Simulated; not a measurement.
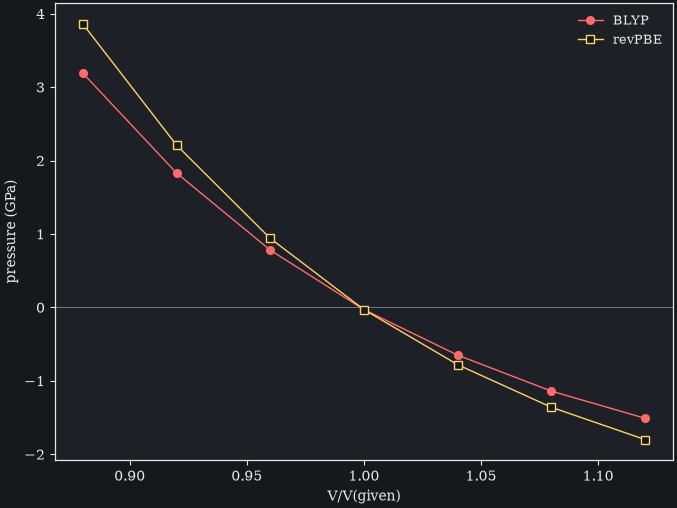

The picture above shows the pressure against V/V(given), with one curve for each functional, for Tl (space group Fm-3m).

Calculation: plane-wave DFT, scalar-relativistic PAW made under PBE with cores redone for the functional, no dispersion; the given relaxed cell is scaled uniformly, energy at zero smearing counts from the unscaled cell, pressure at the given Fermi-Dirac smearing is positive in compression. All runs: no spin polarisation.

```
       setting     value
   wave cutoff    420 eV
smearing width    0.1 eV
        k mesh  12×12×12
```

V(given) differs: BLYP 35.40 Å³/atom, revPBE 32.88 Å³/atom.

Tabulate the plotted points.

BLYP:
```
V/V(given)  pressure (GPa)
      0.88            3.19
      0.92            1.83
      0.96            0.78
      1.00           -0.03
      1.04           -0.65
      1.08           -1.14
      1.12           -1.51
```

revPBE:
```
V/V(given)  pressure (GPa)
      0.88            3.86
      0.92            2.21
      0.96            0.94
      1.00           -0.03
      1.04           -0.78
      1.08           -1.36
      1.12           -1.80
```

Wall time of the runs: BLYP equation of state (7 runs), 0.51 to 0.75 s each; revPBE equation of state (7 runs), 0.71 to 1.2 s each. They ran on 2 threads (processor not recorded). Each time covers all that its run computed. The program was a development build.
